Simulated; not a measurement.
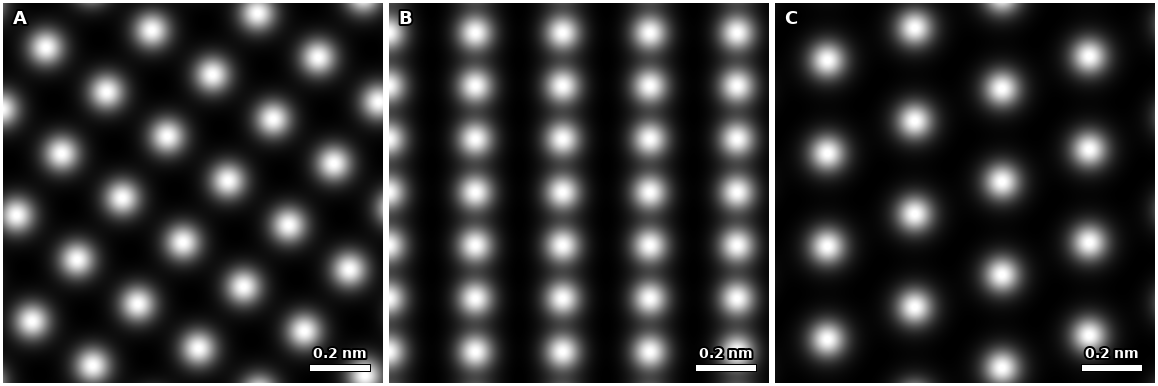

Three views of Ho (I4/mmm, No. 139) along different zone axes. Simulated as the projected potential of neutral atoms (B = 0.5 Å²) blurred by a 0.78 Å probe, the thin-sample limit of integrated differential phase contrast. Model: the end point of a relaxation at fixed volume with DFT PBE, scalar-relativistic, plane waves, PAW; the starting structure was generated, so it need not be a known form of this composition.

Space group I4/mmm (No. 139). a = 3.637 Å, b = 3.637 Å, c = 5.225 Å, α = 90.00°, β = 90.00°, γ = 90.00°
```tsv
atom	site	symmetry	x	y	z
Ho	2a	4/mmm	0.0000	0.0000	0.0000
```

> Match the panels to the zone axes [100], [101] and [110].

A is [110]: projected cell 2.57 × 2.61 Å, 90°. B is [101]: projected cell 1.82 × 2.99 Å, 90°, plane group p2mm. C is [100]: projected cell 3.18 × 3.18 Å, 110°, plane group c2mm.

The PBE fixed-volume relaxation behind this (2 atoms in its input) took 47 s (wall time) on 2 threads (processor not recorded). The program was a development build.
